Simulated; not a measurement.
Consider Si$_{2}$Mo.

```
Si Mo
1.0
     0.00034    6.88078    0.00343
    -0.00020   -3.43552   -5.96373
    -3.15380    0.00016   -0.00001
Si Mo
6 3
Direct
  0.00002 0.62736 0.49999
  0.72525 0.72556 0.00001
  0.27526 0.00013 0.00000
  0.62718 0.00022 0.49999
  0.99982 0.27514 0.99999
  0.37293 0.37316 0.50000
  0.33333 0.66665 0.00000
  0.00026 0.00036 0.50000
  0.66665 0.33378 0.99999
```

Space group P-62m (the run itself found P1); a cell that goes back to a database of computed crystals (as listed there, or changed since), not necessarily the ambient phase; started from the K2O-143 prototype, which need not be the ambient phase; computed without spin polarisation.

The calculation used DFT, PBEsol, plane waves, PAW.

What can the converged valence pseudo-density and electron localisation function tell about the bonding?

Si–Mo (2.52 Å): the density is about 0.49 e/Å³ at the midpoint; the ELF peaks at about 0.80 in the valence shell of Si, 0.9 Å from its nucleus, and is about 0.50 at the midpoint.

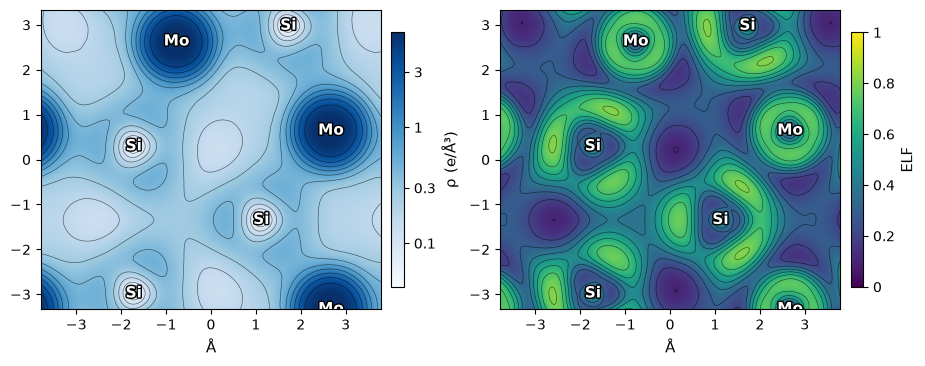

Computed valence pseudo-density and electron localisation function on the (001) plane of the conventional cell, in this order. 

Core electrons are frozen (PAW), and the valence fields are smoothed inside the atomic spheres.

The PBEsol relaxation behind this (9 atoms in its input) took 89 s on 2 threads of AMD EPYC 7R13 (Zen 3), with a peak memory of 0.67 GiB. The command was `dft run input.yaml --threads 2 --pin off --max-ram 29491MiB --backend cpu --events-out ev --progress --plain --runs-dir out`. The host was shared, and the program was a development build.
